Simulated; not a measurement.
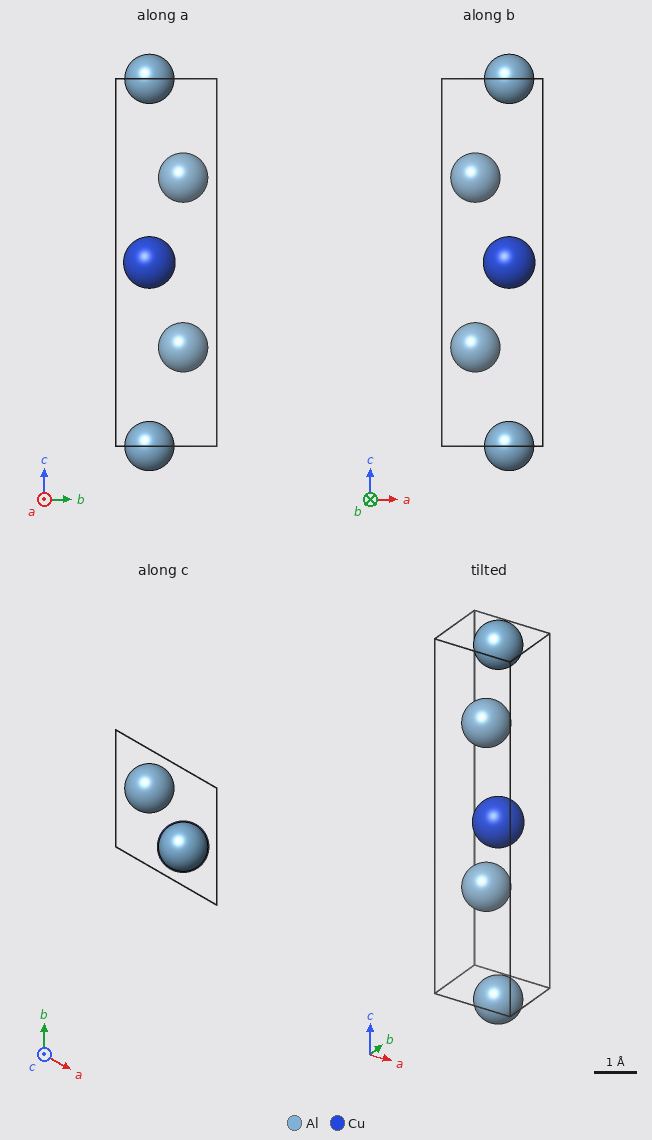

Crystal structure, spheres-only style, seen along the a axis, along the b axis, along the c axis and slightly off an axis. The parallelepiped is the conventional unit cell.

Lattice parameters: a = 2.8176 Å, b = 2.8176 Å, c = 8.8475 Å, α = 90.000°, β = 90.000°, γ = 120.000°.

**Write the structure as a CIF with its space group and independent sites, with free fractional coordinates to two decimals.**

```cif
data_structure
_symmetry_space_group_name_H-M 'P -6 m 2'
_symmetry_Int_Tables_number 187
_cell_length_a 2.8176
_cell_length_b 2.8176
_cell_length_c 8.8475
_cell_angle_alpha 90.000
_cell_angle_beta 90.000
_cell_angle_gamma 120.000
_cell_volume 60.83
loop_
_atom_site_label
_atom_site_type_symbol
_atom_site_symmetry_multiplicity
_atom_site_Wyckoff_symbol
_atom_site_fract_x
_atom_site_fract_y
_atom_site_fract_z
_atom_site_occupancy
Al1 Al 2 h 0.3333 0.6667 0.73 1
Al2 Al 1 e 0.6667 0.3333 0.00 1
Cu1 Cu 1 f 0.6667 0.3333 0.50 1
```

It goes back to a structure type filled with these elements by a generator (whether the compound takes this form wasn't checked). Relaxation method: unnamed code, DFT PBE, scalar-relativistic, plane waves, PAW.

Cost: the PBE cell relaxation behind this (4 atoms in its input) took 48 s on one thread of Intel Xeon Platinum 8488C (Sapphire Rapids), with a peak memory of 0.54 GiB. The command was `dft run input.yaml --threads 1 --pin off --max-ram 2560MiB --backend cpu --events-out ev --progress --plain --runs-dir out`. The host was shared with other jobs. The program was a development build.
